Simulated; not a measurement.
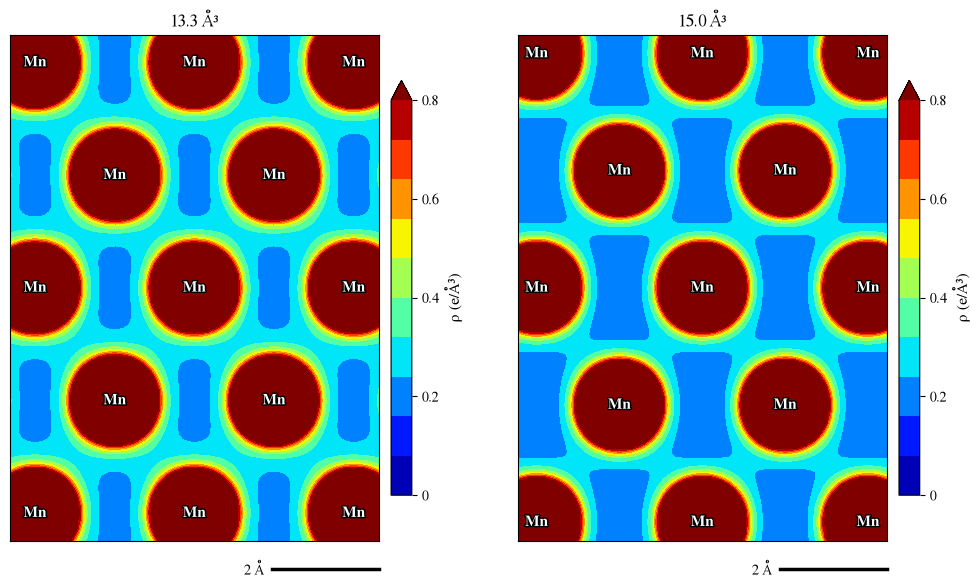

Mn. The valence pseudo-density of cells scaled evenly to different volumes (given per atom above each panel), on the (11̄0) plane of each (indices in the axes of the cell below), at one length scale and on one colour scale.

A generated structure, not necessarily the stable one; spin-polarised.

Computed with DFT, RPBE, plane waves (420 eV) with PAW, scalar-relativistic.

Core electrons are frozen (PAW), and the valence fields are smoothed inside the atomic spheres.

The largest cell:

```xyz
2
Lattice="3.1064 0.0000 0.0000 0.0000 3.1064 0.0000 0.0000 0.0000 3.1064" Properties=species:S:1:pos:R:3 pbc="T T T"
Mn    0.0000    0.0000    0.0000
Mn    1.5532    1.5532    1.5532
```

| volume (Å³/atom) | Mn–Mn contact in the plane (Å) | ρ at its midpoint (e/Å³) | pressure (GPa) | largest moment (μB) | 
| --- | --- | --- | --- | --- |
| 13.32 | 2.587 | 0.297 | 2.2 | 2.96 | 
| 13.88 | 2.622 | ? | ? | ? | 
| 14.99 | 2.690 | 0.253 | −4.4 | 3.42 | 

**Estimate the missing row, and compare with the calculation.**

Over the known rows ln ρ falls by 1.56 per Å of Mn–Mn distance (the line through the two), which gives 0.281 e/Å³ at 2.622 Å; the calculation gives 0.281 e/Å³. For the pressure, a straight line in volume between the neighbouring rows gives 0.0 GPa; the calculation gives −0.4, lower because pressure rises ever faster on compression. For the largest moment, a straight line in volume between the neighbouring rows gives 3.11 μB; the calculation gives 3.13.

Timing: 3 timed runs behind this (RPBE equation of state; inputs of 2 atoms) took 2.4 to 2.8 s of wall time each, on 2 threads of Arm Neoverse V2. The hosts were shared, so the times are rough. The program was a development build.
